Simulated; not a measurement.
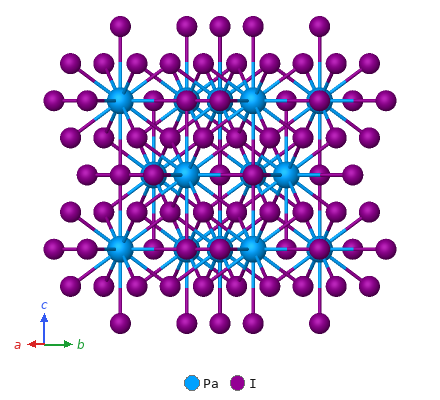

The structure, seen along [210]; the drawing may span several cells.

Given this structure, the input geometry of an electronic-structure calculation (not necessarily at equilibrium); the starting structure was generated, so it need not be a known form of this composition, written in its standard cell:

```
CELL_PARAMETERS angstrom
8.21335 0.00000 0.00000
0.00000 8.21335 0.00000
0.00000 0.00000 8.21335
ATOMIC_POSITIONS crystal
Pa 0.00000 0.00000 0.00000
I 0.50000 0.00000 0.00000
I 0.25000 0.75000 0.75000
I 0.25000 0.25000 0.75000
Pa 0.00000 0.50000 0.50000
I 0.50000 0.50000 0.50000
I 0.25000 0.25000 0.25000
I 0.25000 0.75000 0.25000
Pa 0.50000 0.00000 0.50000
I 0.00000 0.00000 0.50000
I 0.75000 0.75000 0.25000
I 0.75000 0.25000 0.25000
Pa 0.50000 0.50000 0.00000
I 0.00000 0.50000 0.00000
I 0.75000 0.25000 0.75000
I 0.75000 0.75000 0.75000
```

Q: What does the kinematic electron diffraction pattern along [210] look like at 200 kV (B = 0.5 Å²)?

A: The spots form a rectangular net whose two shortest vectors correspond to d = 4.11 Å and 1.84 Å, 90.0° apart. They are 0 0 2 and 2 -4 0 (weak). The pattern has symmetry 2mm. The lattice centring (F) removes all reflections that break h + k = 2n, h + l = 2n; reflections such as 2 -4 -8, 2 -4 8, 4 -8 -2 are allowed by the space group alone, but for these atoms absent or too weak to see.

Strongest reflections with d > 0.80 Å, one of each family (|F|² from tabulated Gaussian fits of the electron scattering factors, times a small damping for the curvature of the Ewald sphere):

| hkl | d (Å) | I (strongest = 100) |
| --- | --- | --- |
| 0 0 4 | 2.053 | 100 |
| 2 -4 2 | 1.677 | 65 |
| 2 -4 6 | 1.098 | 22 |
| 0 0 8 | 1.027 | 18 |
| 4 -8 0 | 0.918 | 13 |
| 4 -8 4 | 0.838 | 9 |

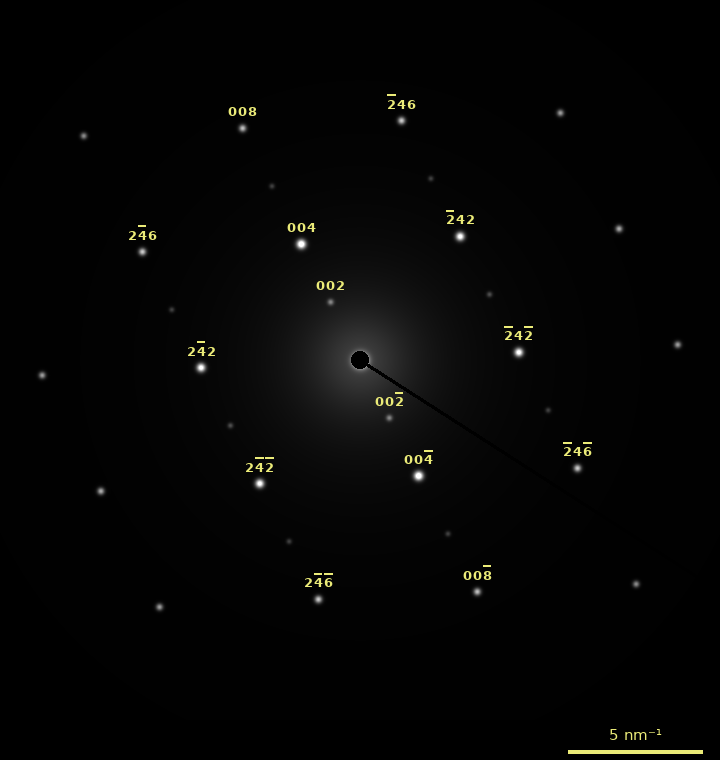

Calculated pattern, seen from the source side with [210] pointing towards the source.

Run time: the PBEsol single point behind this (4 atoms in its input) needed 4.2 s of wall time on 4 threads of Intel Xeon Platinum 8488C (Sapphire Rapids), with a peak memory of 0.56 GiB. The command was `dft run input.yaml --threads 4 --pin off --max-ram 4096MiB --backend cpu --events-out ev --progress --plain --runs-dir out`. The host was shared with other jobs. The program was a development build.
